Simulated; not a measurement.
## Geometry relaxation, with input and output: Ti

The run: geometry relaxation of Ti (1 atom in the cell). Method and program: DFT, PBE, PAW with the program's default frozen-core files, scalar-relativistic, no spin polarisation.

The structure was built on a prototype by a generator; it need not be a known phase. Its volume is 0.50 times that of the source entry. It belongs to a series of runs on one base structure; here: simple_hexagonal relaxed under pressure, PAW files.

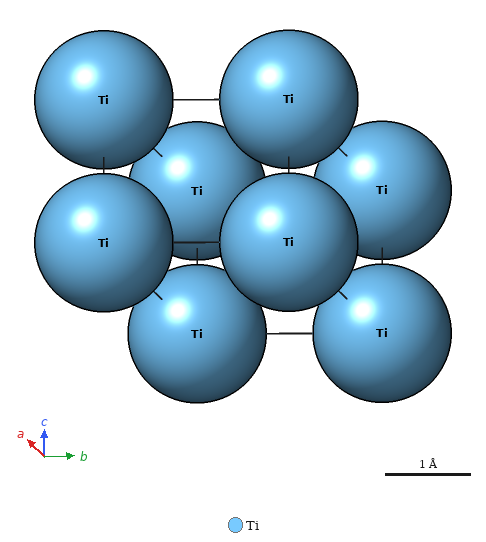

*The structure as given in the input (spheres-only view of the cell of the calculation, seen at an oblique angle).*

## Input file
```yaml
crystal:
  lattice:
    - [2.1981192142, 0.0, 0.0]
    - [-1.0990596071, 1.9036270801, 0.0]
    - [0.0, 0.0, 2.0662320614]
  atoms:
    - { symbol: Ti, position: [0.0, 0.0, 0.0] }
kpoints:
  mp_grid: { grid: [20, 20, 18] }
scf:
  occupations: { method: fermi_dirac, width: 0.08 }
hamiltonian:
  xc: pbe
  pseudopotentials: { kind: paw }
output:
  forces: true
  stress: true
  eigenvalues: true
relax:
  f_tol: 0.005
  max_steps: 40
  cell: { p_target: 230.0, stress_tol: 0.115 }
```

Launch command:
```bash
dft run input.yaml --threads 1 --pin off --max-ram 3584MiB --backend cpu --events-out ev --progress --plain --runs-dir out
```

## Output
```
Engine: dft, aarch64-unknown-linux-gnu
Pseudopotentials: kind: paw
Pseudopotential: Ti, paw, valence charge 12, recommended cutoff 420 eV (normal), Ti.paw
Functional definition: PBE
  parameter kappa = 0.804
  parameter beta = 0.06672455060314922
  exchange = pbe_x(kappa = kappa, mu = beta*pi^2/3)
  correlation = pbe_c(beta = beta)
Crystal: 1 atoms, lattice volume = 8.646 Å³
Basis set: ecut = 420 eV, 163 PW (Γ), exchange–correlation on 30×30×30 points (8 copies of the dense FFT grid, shifted against one another)
Bands: 10, of which v1, the nominal top of the filled ones, is band 6 counted from 1 (5 counted from 0)
Symmetry: 24 space group operations
Space group: P6/mmm (ITA 191), of the structure as read, at distance tolerance 2.1e-5 Å
k-points: 440 of 7200
Non-local potential: Ti, projectors of the file, l = 0: 3, l = 1: 2, l = 2: 3, l = 3: 1
PAW form: soft (Blöchl's): semilocal exchange-correlation on the pseudo side does not see the compensation charge
PAW one-centre angular grid: Ti, 590 points (default); XC on 64 Gauss nodes
Initial density: superposition of atomic densities (neutral atoms: chi_scale 0, normalization atom), corrected by the library's trained network
Initial wavefunctions: pseudopotential atomic-orbital guess
Functional: x = pbe(κ = 0.804, μ = 0.2195149727645171), c = pbe(β = 0.06672455060314922)
SCF iter   1: F=—  HF=-2495.612952 eV  |F-HF|=—  |Δ(HF+E_count)|=         —  Δρ=7.79e-2  dr2=2.86e-1  ethr=1.77e-3  ⟨swp⟩=4.3  Hψ=23135  notcnv=0
preconditioner: auto → none  [metal: Δε(μ)=0.006 eV  Ē_g=26.010 eV  σ=0.080 eV  W_gap=0.02  n_scr=0 (ndim 8)  ℏωp=39.9 eV  f_vac=0.000  D(μ)=0.63/eV (n_scr^D=8)]
SCF iter   2: F=—  HF=-2495.561163 eV  |F-HF|=—  |Δ(HF+E_count)|=   5.18e-2  Δρ=3.58e-2  dr2=5.41e-2  ethr=1.77e-3  ⟨swp⟩=2.0  Hψ=9352  notcnv=0
SCF iter   3: F=—  HF=-2495.553200 eV  |F-HF|=—  |Δ(HF+E_count)|=   7.96e-3  Δρ=2.34e-3  dr2=1.94e-4  ethr=4.51e-4  ⟨swp⟩=2.0  Hψ=5849  notcnv=0
SCF iter   4: F=—  HF=-2495.553176 eV  |F-HF|=—  |Δ(HF+E_count)|=   2.38e-5  Δρ=4.48e-4  dr2=5.18e-6  ethr=1.61e-6  ⟨swp⟩=2.5  Hψ=6632  notcnv=0
SCF iter   5: F=—  HF=-2495.553213 eV  |F-HF|=—  |Δ(HF+E_count)|=   3.64e-5  Δρ=1.25e-4  dr2=5.26e-7  ethr=4.31e-8  ⟨swp⟩=2.8  Hψ=7004  notcnv=0
SCF iter   6: F=-2495.553213 eV  HF=-2495.553213 eV  |F-HF|=8.43e-9  |Δ(HF+E_count)|=   8.10e-8  Δρ=1.82e-5  dr2=1.18e-8  ethr=8.33e-10  ⟨swp⟩=5.4  Hψ=21147  notcnv=0
SCF 1 converged in 6 iterations: F = -2495.553213 eV  dr2 = 1.18e-8
  greatest PAW one-centre occupation: 0.999 electrons in one spin orbital (limit 2), on the Ti atom at site 0 (counted from 0), in its partial waves of l = 0
relax step   1: F+E_penalty+E_count = -2495.55321263 eV  Δ(F+E_penalty+E_count) = +0.000e0 eV  max|allowed force component| = 0.000e0 eV/Å  Δτ_max = 0.0000 Å  P = +228.841 GPa  Ω = 8.646 Å³  (6 SCF iters, dr2 threshold 1.00e-7 eV, accepted)
Crystal: 1 atoms, lattice volume = 8.664 Å³
Initial density: handed on by an earlier stage of this run
Initial wavefunctions: those handed on with the density
iter 1 solved again at ethr=1.18e-5 eV; its pass at ethr=3.10e-3 eV (dr2=1.42e-3 eV) is discarded
SCF iter   1: F=—  HF=-2495.593147 eV  |F-HF|=—  |Δ(HF+E_count)|=         —  Δρ=4.48e-3  dr2=1.42e-3  ethr=1.18e-5  ⟨swp⟩=1.3  Hψ=29164  notcnv=0
preconditioner: auto → none  [metal: Δε(μ)=0.005 eV  Ē_g=25.994 eV  σ=0.080 eV  W_gap=0.01  n_scr=0 (ndim 8)  ℏωp=39.9 eV  f_vac=0.000  D(μ)=0.68/eV (n_scr^D=8)]
SCF iter   2: F=—  HF=-2495.592602 eV  |F-HF|=—  |Δ(HF+E_count)|=   5.44e-4  Δρ=1.18e-3  dr2=8.63e-5  ethr=1.18e-5  ⟨swp⟩=1.7  Hψ=5866  notcnv=0
SCF iter   3: F=—  HF=-2495.592612 eV  |F-HF|=—  |Δ(HF+E_count)|=   1.01e-5  Δρ=2.61e-4  dr2=1.32e-6  ethr=7.19e-7  ⟨swp⟩=2.1  Hψ=6575  notcnv=0
SCF iter   4: F=-2495.592613 eV  HF=-2495.592613 eV  |F-HF|=6.01e-8  |Δ(HF+E_count)|=   5.71e-7  Δρ=3.90e-5  dr2=8.33e-8  ethr=8.33e-10  ⟨swp⟩=5.1  Hψ=20872  notcnv=0
SCF 2 converged in 4 iterations: F = -2495.592613 eV  dr2 = 8.33e-8
relax step   2: F+E_penalty+E_count = -2495.59261272 eV  Δ(F+E_penalty+E_count) = -3.940e-2 eV  max|allowed force component| = 0.000e0 eV/Å  Δτ_max = 0.0000 Å  P = +226.610 GPa  Ω = 8.664 Å³  energy of the carried Pulay correction = -7.109e-5 eV  (4 SCF iters, dr2 threshold 1.00e-7 eV, accepted)
Crystal: 1 atoms, lattice volume = 8.566 Å³
iter 1 solved again at ethr=1.94e-5 eV; its pass at ethr=3.10e-3 eV (dr2=2.33e-3 eV) is discarded
SCF iter   1: F=—  HF=-2495.457347 eV  |F-HF|=—  |Δ(HF+E_count)|=         —  Δρ=5.67e-3  dr2=2.31e-3  ethr=1.94e-5  ⟨swp⟩=1.3  Hψ=29232  notcnv=0
preconditioner: auto → none  [metal: Δε(μ)=0.002 eV  Ē_g=26.091 eV  σ=0.080 eV  W_gap=0.01  n_scr=0 (ndim 8)  ℏωp=40.1 eV  f_vac=0.000  D(μ)=0.71/eV (n_scr^D=8)]
SCF iter   2: F=—  HF=-2495.456529 eV  |F-HF|=—  |Δ(HF+E_count)|=   8.18e-4  Δρ=1.40e-3  dr2=1.17e-4  ethr=1.92e-5  ⟨swp⟩=2.1  Hψ=6430  notcnv=0
SCF iter   3: F=—  HF=-2495.456518 eV  |F-HF|=—  |Δ(HF+E_count)|=   1.08e-5  Δρ=3.62e-4  dr2=3.63e-6  ethr=9.78e-7  ⟨swp⟩=2.2  Hψ=6584  notcnv=0
SCF iter   4: F=—  HF=-2495.456551 eV  |F-HF|=—  |Δ(HF+E_count)|=   3.30e-5  Δρ=9.25e-5  dr2=1.58e-7  ethr=3.03e-8  ⟨swp⟩=2.2  Hψ=5927  notcnv=0
SCF iter   5: F=-2495.456551 eV  HF=-2495.456551 eV  |F-HF|=1.59e-9  |Δ(HF+E_count)|=   3.28e-7  Δρ=1.06e-5  dr2=3.62e-9  ethr=8.33e-10  ⟨swp⟩=5.0  Hψ=20163  notcnv=0
SCF 3 converged in 5 iterations: F = -2495.456551 eV  dr2 = 3.62e-9
  greatest PAW one-centre occupation: 0.998 electrons in one spin orbital (limit 2), on the Ti atom at site 0 (counted from 0), in its partial waves of l = 0
relax step   3: F+E_penalty+E_count = -2495.45655143 eV  Δ(F+E_penalty+E_count) = +1.361e-1 eV  max|allowed force component| = 0.000e0 eV/Å  Δτ_max = 0.0000 Å  P = +234.357 GPa  Ω = 8.566 Å³  energy of the carried Pulay correction = +3.691e-5 eV  (5 SCF iters, dr2 threshold 1.00e-7 eV, accepted)
Crystal: 1 atoms, lattice volume = 8.625 Å³
iter 1 solved again at ethr=4.34e-7 eV; its pass at ethr=3.10e-3 eV (dr2=5.20e-5 eV) is discarded
SCF iter   1: F=—  HF=-2495.542858 eV  |F-HF|=—  |Δ(HF+E_count)|=         —  Δρ=9.53e-4  dr2=5.44e-5  ethr=4.34e-7  ⟨swp⟩=2.1  Hψ=28899  notcnv=0
preconditioner: auto → none  [metal: Δε(μ)=0.004 eV  Ē_g=26.041 eV  σ=0.080 eV  W_gap=0.01  n_scr=0 (ndim 8)  ℏωp=40.0 eV  f_vac=0.000  D(μ)=0.71/eV (n_scr^D=8)]
SCF iter   2: F=—  HF=-2495.542888 eV  |F-HF|=—  |Δ(HF+E_count)|=   3.05e-5  Δρ=2.89e-4  dr2=3.67e-6  ethr=4.34e-7  ⟨swp⟩=2.7  Hψ=6701  notcnv=0
SCF iter   3: F=—  HF=-2495.542893 eV  |F-HF|=—  |Δ(HF+E_count)|=   5.05e-6  Δρ=8.42e-5  dr2=2.74e-7  ethr=3.06e-8  ⟨swp⟩=2.1  Hψ=5435  notcnv=0
SCF iter   4: F=-2495.542894 eV  HF=-2495.542894 eV  |F-HF|=1.42e-8  |Δ(HF+E_count)|=   4.59e-7  Δρ=1.62e-5  dr2=1.19e-8  ethr=8.33e-10  ⟨swp⟩=5.1  Hψ=20664  notcnv=0
SCF 4 converged in 4 iterations: F = -2495.542894 eV  dr2 = 1.19e-8
relax step   4: F+E_penalty+E_count = -2495.54289393 eV  Δ(F+E_penalty+E_count) = -8.634e-2 eV  max|allowed force component| = 0.000e0 eV/Å  Δτ_max = 0.0000 Å  P = +229.281 GPa  Ω = 8.625 Å³  energy of the carried Pulay correction = -6.936e-5 eV  (4 SCF iters, dr2 threshold 1.00e-7 eV, accepted)
Crystal: 1 atoms, lattice volume = 8.617 Å³
iter 1 solved again at ethr=1.51e-8 eV; its pass at ethr=3.10e-3 eV (dr2=1.81e-6 eV) is discarded
SCF iter   1: F=—  HF=-2495.530518 eV  |F-HF|=—  |Δ(HF+E_count)|=         —  Δρ=1.63e-4  dr2=1.75e-6  ethr=1.51e-8  ⟨swp⟩=2.1  Hψ=26635  notcnv=0
preconditioner: auto → none  [metal: Δε(μ)=0.012 eV  Ē_g=26.046 eV  σ=0.080 eV  W_gap=0.04  n_scr=0 (ndim 8)  ℏωp=40.0 eV  f_vac=0.000  D(μ)=0.71/eV (n_scr^D=8)]
SCF iter   2: F=-2495.530550 eV  HF=-2495.530550 eV  |F-HF|=8.99e-8  |Δ(HF+E_count)|=   3.19e-5  Δρ=2.97e-5  dr2=4.96e-8  ethr=8.33e-10  ⟨swp⟩=3.4  Hψ=19698  notcnv=0
SCF 5 converged in 2 iterations: F = -2495.530550 eV  dr2 = 4.96e-8
relax step   5: F+E_penalty+E_count = -2495.53055021 eV  Δ(F+E_penalty+E_count) = +1.234e-2 eV  max|allowed force component| = 0.000e0 eV/Å  Δτ_max = 0.0000 Å  P = +230.004 GPa  Ω = 8.617 Å³  energy of the carried Pulay correction = -5.637e-5 eV  (2 SCF iters, dr2 threshold 1.00e-7 eV, accepted)
Initial wavefunctions: pseudopotential atomic-orbital guess (no wavefunctions were taken with the density)
iter 1 solved again at ethr=1.12e-9 eV; its pass at ethr=3.10e-3 eV (dr2=1.34e-7 eV) is discarded
SCF iter   1: F=—  HF=-2495.530508 eV  |F-HF|=—  |Δ(HF+E_count)|=         —  Δρ=1.18e-4  dr2=1.17e-7  ethr=1.12e-9  ⟨swp⟩=3.1  Hψ=35908  notcnv=0
SCF iter   2: F=—  HF=-2495.530541 eV  |F-HF|=—  |Δ(HF+E_count)|=   3.24e-5  Δρ=6.04e-5  dr2=3.49e-8  ethr=9.73e-10  ⟨swp⟩=2.2  Hψ=6453  notcnv=0
SCF iter   3: F=—  HF=-2495.530541 eV  |F-HF|=—  |Δ(HF+E_count)|=   2.12e-7  Δρ=7.23e-6  dr2=3.11e-9  ethr=2.91e-10  ⟨swp⟩=2.0  Hψ=5329  notcnv=0
SCF iter   4: F=—  HF=-2495.530541 eV  |F-HF|=—  |Δ(HF+E_count)|=  9.16e-10  Δρ=1.80e-6  dr2=1.04e-10  ethr=2.59e-11  ⟨swp⟩=2.3  Hψ=6586  notcnv=0
SCF iter   5: F=-2495.530541 eV  HF=-2495.530541 eV  |F-HF|=8.19e-12  |Δ(HF+E_count)|=  2.91e-11  Δρ=4.99e-7  dr2=3.94e-12  ethr=1.00e-12  ⟨swp⟩=3.9  Hψ=13047  notcnv=0
SCF 6 converged in 5 iterations: F = -2495.530541 eV  dr2 = 3.94e-12
relax step   6: F+E_penalty+E_count = -2495.53054103 eV  Δ(F+E_penalty+E_count) = +9.179e-6 eV  max|allowed force component| = 0.000e0 eV/Å  Δτ_max = 0.0000 Å  P = +229.999 GPa  Ω = 8.617 Å³  stress off target by 1.41e-2 GPa  SCF on the basis re-selected at this cell (its energy is not comparable with the rows above)  (5 SCF iters)
```

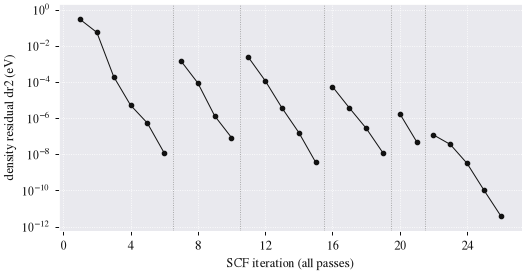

*Convergence of the self-consistent field: density residual dr2 against the SCF iteration. The dotted lines part the SCF passes of the relaxation: geometry steps, rejected trials and re-solves on a re-selected basis.*

The 6 passes take 2 to 6 iterations each, 26 in all.

```
basis re-selected at this cell: Δ(F+E_penalty+E_count) = +9.179e-6 eV, ΔP = -0.005 GPa vs the last step (what re-selecting the basis moved, of the pressure what is left beyond the Pulay correction that the steps carried, after the strain that the cell walked since its last selection, with what the two solves' SCF thresholds leave and, on support functions, any second-order correction that the steps lacked; it is no measure of the basis error at this ecutwfc). This SCF's stress stands 1.41e-2 GPa from its target on what of the cell is left free (relax.cell.stress_tol is 1.15e-1 GPa) and its largest allowed force component is 0.00e0 eV/Å (relax.f_tol is 5.00e-3 eV/Å): within both
SCF converged after 5 iterations
Free energy (F): -2495.530541 eV
Harris-Foulkes:  -2495.530541 eV  (|F-HF|=8.19e-12)
Internal energy: -2495.515907 eV  (E = F + TS)
E sigma→0 (E₀):  -2495.523224 eV
Entropy (-TS):   -0.014634 eV (-14.634 meV/atom)
Fermi energy:    28.137916 eV
--- Per-component energies (eV) ---
  E_band       = 22.584660
  E_kinetic    = 300.091235
  E_local      = -434.031226  (includes V_loc(G=0)·N_el)
  E_nonlocal   = 15.619716
  E_hartree    = 227.382160
  E_xc         = -104.059003
  E_vxc        = -130.975961  (∫ρ·V_xc dr)
  E_paw        = -1055.120270  (= ΣΔE_a)
  E_vpaw       = -182.883569  (= ΣTr[D̂ρ^β])
  E_aug_tail   = 0.000137  (compensation charges beyond the density's cutoff)
  E_ewald      = -1445.398656
  E_smearing   = -0.014634  (= −TS)
  E_closure    = 0.000000  (closes the sum)
  Σ components = -2495.530541   (vs F -2495.530541, Δ=0.00e0)
--- Forces (eV/Å), atoms counted from 1 ---
  atom   1  Ti    -0.00000000     0.00000000     0.00000000
  max |Σ_I F_I| component: 2.05e-32 eV/Å
--- Stress (GPa, compression-positive) ---
      230.006138       0.000000       0.000000
       -0.000000     230.006138       0.000000
        0.000000       0.000000     229.985898
  P = ⅓ Tr σ = 229.9994 GPa (2299.994 kbar)
--- Band table (eV; the first three rows and the last of 440) ---
  k-point 0: bands = ["-29.2803", "-2.3989", "-1.7196", "-1.7196", "22.8211", "24.3134", "29.1676", "29.1676", "36.2270", "36.2270"]
  k-point 1: bands = ["-29.2499", "-2.5728", "-1.7069", "-1.7069", "23.0275", "24.4465", "29.1986", "29.1986", "36.0866", "36.0866"]
  k-point 2: bands = ["-29.1616", "-3.0599", "-1.6703", "-1.6703", "23.5432", "24.9017", "29.2882", "29.2882", "35.6939", "35.6939"]
  k-point 439: bands = ["-26.3148", "-5.5810", "-5.2760", "-4.7458", "23.1696", "24.2339", "30.3185", "31.6772", "37.5804", "47.8077"]
--- Relaxed structure (5 steps of the walk, 5 accepted, 1 SCFs on fresh bases) ---
  F+E_penalty+E_count = -2495.53054103 eV   max|allowed force component| = 0.000e0 eV/Å   (the final SCF, on the basis selected at the relaxed cell)
  cell:  # Å, volume = 8.6166 Å³
    - [2.166694009533673, 4.2971424737606834e-36, 0.0]
    - [-1.0833470047668365, 1.8764120544837233, 0.0]
    - [0.0, 0.0, 2.1193745002307764]
  atoms:
    - { symbol: Ti, position: [0.0, 0.0, 0.0] }
```

## Trajectory as extended XYZ (Å, eV, eV/Å), 6 frames, from step=1 to step=6
```
1
Lattice="2.1981 0.0000 0.0000 -1.0991 1.9036 0.0000 0.0000 0.0000 2.0662" Properties=species:S:1:pos:R:3:forces:R:3 step=1 energy=-2495.55321 pressure_GPa=228.84
Ti    0.0000    0.0000    0.0000    0.0000   0.0000   0.0000
1
Lattice="2.1879 0.0000 0.0000 -1.0940 1.8948 0.0000 0.0000 0.0000 2.0900" Properties=species:S:1:pos:R:3:forces:R:3 step=2 energy=-2495.59261 pressure_GPa=226.61
Ti    0.0000    0.0000    0.0000    0.0000   0.0000   0.0000
1
Lattice="2.1655 0.0000 0.0000 -1.0827 1.8754 0.0000 0.0000 0.0000 2.1092" Properties=species:S:1:pos:R:3:forces:R:3 step=3 energy=-2495.45655 pressure_GPa=234.36
Ti    0.0000    0.0000    0.0000    0.0000   0.0000   0.0000
1
Lattice="2.1677 0.0000 0.0000 -1.0838 1.8772 0.0000 0.0000 0.0000 2.1196" Properties=species:S:1:pos:R:3:forces:R:3 step=4 energy=-2495.54289 pressure_GPa=229.28
Ti    0.0000    0.0000    0.0000    0.0000   0.0000   0.0000
1
Lattice="2.1667 0.0000 0.0000 -1.0833 1.8764 0.0000 0.0000 0.0000 2.1194" Properties=species:S:1:pos:R:3:forces:R:3 step=5 energy=-2495.53055 pressure_GPa=230.00
Ti    0.0000    0.0000    0.0000    0.0000   0.0000   0.0000
1
Lattice="2.1667 0.0000 0.0000 -1.0833 1.8764 0.0000 0.0000 0.0000 2.1194" Properties=species:S:1:pos:R:3:forces:R:3 step=6 energy=-2495.53054 pressure_GPa=230.00
Ti    0.0000    0.0000    0.0000    0.0000   0.0000   0.0000
```

## Results in brief

- outcome: converged
- space group (tolerance 0.01 Å): P6/mmm (191)
- electrons treated: 12
- free energy: −2495.5305 eV
- Fermi energy: 28.138 eV
- pressure: 230.00 GPa
- final volume: 8.62 Å³
- largest force (length of the vector) at the end: under 0.001 eV/Å
- final cell: a = 2.167 Å, b = 2.167 Å, c = 2.119 Å, α = 90.00°, β = 90.00°, γ = 120.00°
- hardware: 1 thread of Arm Neoverse V1, 24 GiB of memory available, shared host
- wall time: 22 s
- peak memory: 0.34 GiB

The cell was relaxed to the target pressure of the input; what is minimised is then the enthalpy E + pV.
